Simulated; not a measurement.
# Zr2AlN: what the fields show

```
CELL_PARAMETERS angstrom
2.76931 0.00000 0.00000
0.00000 2.76931 0.00000
0.00000 0.00000 10.15698
ATOMIC_POSITIONS crystal
Zr 0.00000 0.00000 0.35369
Zr 0.00000 0.00000 0.64631
Al 0.00000 0.00000 0.00000
N 0.50000 0.50000 0.00000
```

Space group P4/mmm; a structure generated by program, which may or may not match a known phase.

Level of theory: DFT PBE, scalar-relativistic, plane waves, PAW.

The density is the valence pseudo-density of a PAW calculation; it isn't the true density close to the nuclei.

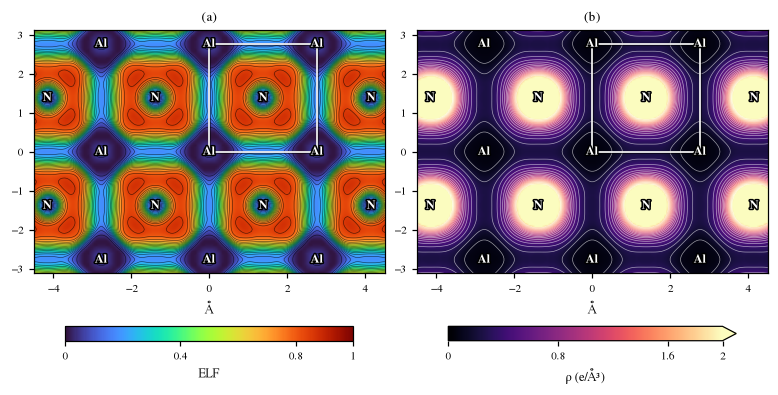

Figure 1. (a) ELF; (b) valence electron density on the (001) plane of the conventional cell.

Interpret the plot.

Answer.
- Atoms in the plane: Al and N.
- Al–N (1.96 Å): ρ is about 0.59 e/Å³ halfway; the ELF peaks at about 0.85 in the valence shell of N, 0.7 Å from its nucleus, and is about 0.80 at the midpoint.
- Between the atoms the lowest density in this plane is 0.24 e/Å³.

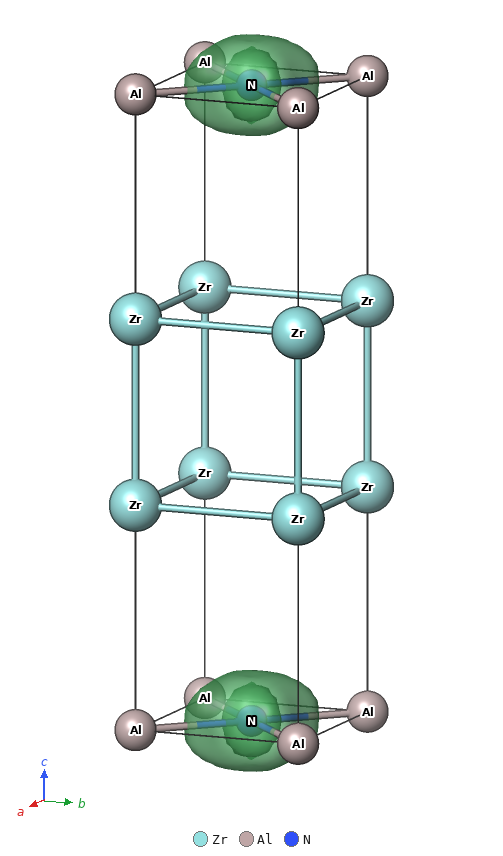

Figure 2. Isosurface of the electron localisation function at 0.75 (green), seen slightly off an axis. Only the valence region is drawn (cores and ρ < 0.01 e/Å³ removed). Sticks mark near contacts.

Describe the localisation domains.

Answer. At this value the surface marks out one region on N in which the atom's valence shell and bonds are merged, counted in one cell of 4 atoms. Any copies at cell faces, edges or corners count once. Along the contacts the grid gives the following. Zr–Zr (2.77 Å): the ELF is about 0.30 at the midpoint (no localised pair shows between them).

Does the calculation make it a metal, or give it a gap?

Answer. It has no gap at the Fermi level in this calculation.

Timing: a run of the PBE cell relaxation behind this (4 atoms in its input) needed 47 s (wall time) on one thread of AMD EPYC 9R45 (Zen 5), with a peak memory of 0.58 GiB. Command: `dft run input.yaml --threads 1 --pin off --max-ram 2560MiB --backend cpu --events-out ev --progress --plain --runs-dir out`. The host was shared with other jobs. The program was a development build.
